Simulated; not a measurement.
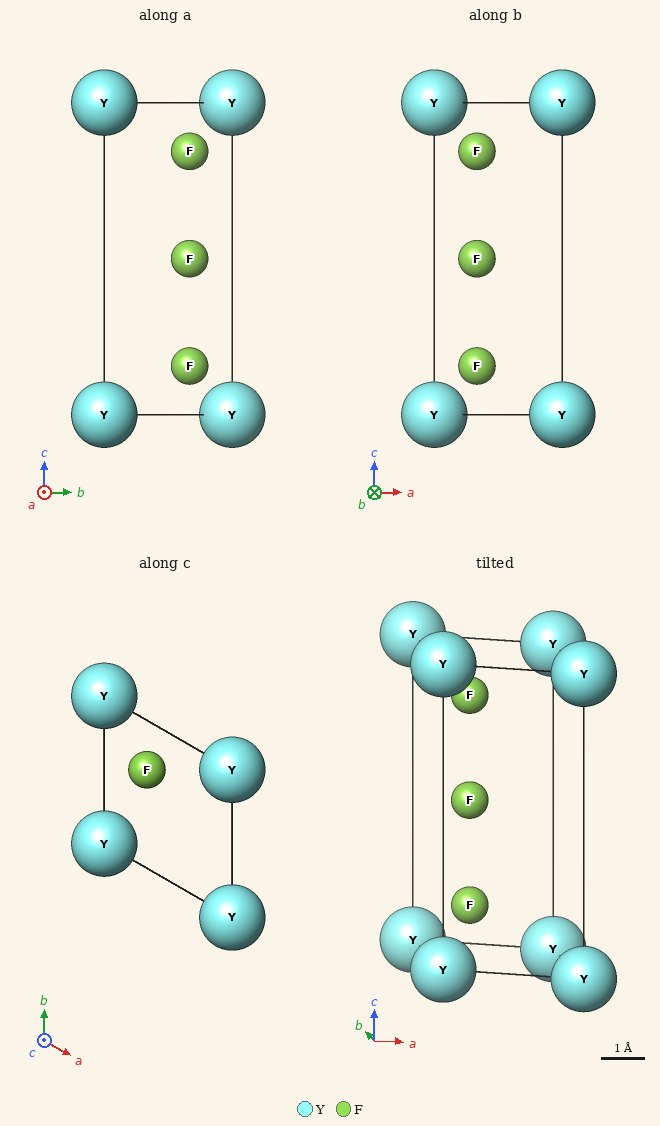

The figure gives a spheres-only picture of the atoms, viewed along the a axis, along the b axis, along the c axis and slightly off an axis. The conventional unit cell is outlined; an atom on or near a face, edge or corner is repeated at each equivalent position.

Lattice parameters: a = 3.482 Å, b = 3.482 Å, c = 7.352 Å, α = 90.00°, β = 90.00°, γ = 120.00°. Put a along x and b in the xy plane.

Question: Give the atomic positions as a POSCAR file, with free fractional coordinates to two decimals.

Answer:
```
Y F
1.0
     3.482    0.000    0.000
    -1.741    3.015    0.000
     0.000    0.000    7.352
Y F
1 3
Direct
  0.00 0.00 0.00
  0.3333 0.6667 0.84
  0.3333 0.6667 0.16
  0.3333 0.6667 0.50
```

Source of the structure: a random cell made by a generator, so it need not be a real form of the compound. Earlier steps of the study may have refined or changed the cell and positions. A calculation with the program used it as input.

Cost: the PBE single point behind this (8 atoms in its input) needed 41 s (wall time) on one thread of Intel Xeon Platinum 8488C (Sapphire Rapids), with a peak memory of 0.48 GiB. The host was shared, so the time is rough. The program was a development build.
